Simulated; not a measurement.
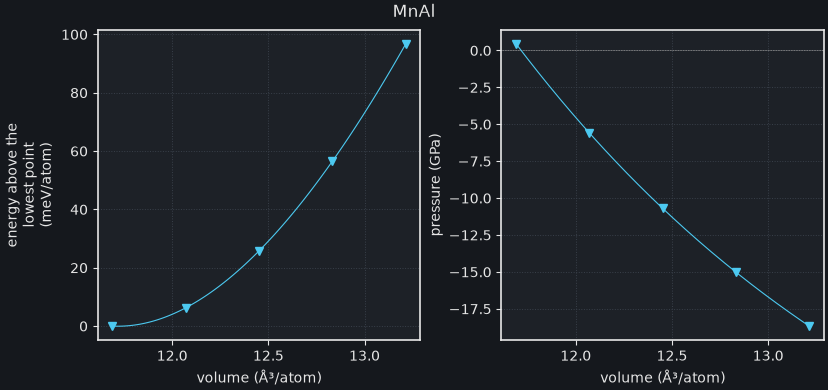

The picture above shows the energy above the lowest point and pressure against volume for MnAl, space group Pm-3m (No. 221) (one of a set of cubic test structures, which need not be the stable phase).

Computed with a development build: equation of state of a cubic crystal from periodic Kohn-Sham density functional theory without spin, third-order Birch-Murnaghan fit to the free energies; pressure corrected for the finite basis. Level: HSE06.

```csv
setting,value
structure type,CsCl
atoms in cell,2
space group number,221
lattice centring,simple cubic
k mesh,4×4×4
occupation method,Fermi–Dirac
occupation width,0.1 eV
wave cutoff,700 eV
datasets,hard PAW
density tolerance,1e-10 eV
bands,17
density cutoff ratio,4
search for lower states,default
exchange singularity,regularized
```

> What equilibrium volume and bulk modulus follow from the curve?

A third-order Birch–Murnaghan fit gives V0 = 11.72 Å³/atom, B0 = 200 GPa and B′ = 4.2.

> What does the pressure do across the range?

It falls from 0.5 GPa at volume 11.69 Å³/atom to −18.7 GPa at 13.21 Å³/atom, and changes sign near 11.72 Å³/atom.

Caveats: coarse k-mesh, values are not converged in k; cubic model structure, not the ambient form; no spin polarisation, a magnetic state may lie lower; pseudopotentials made with PBE, not this functional.
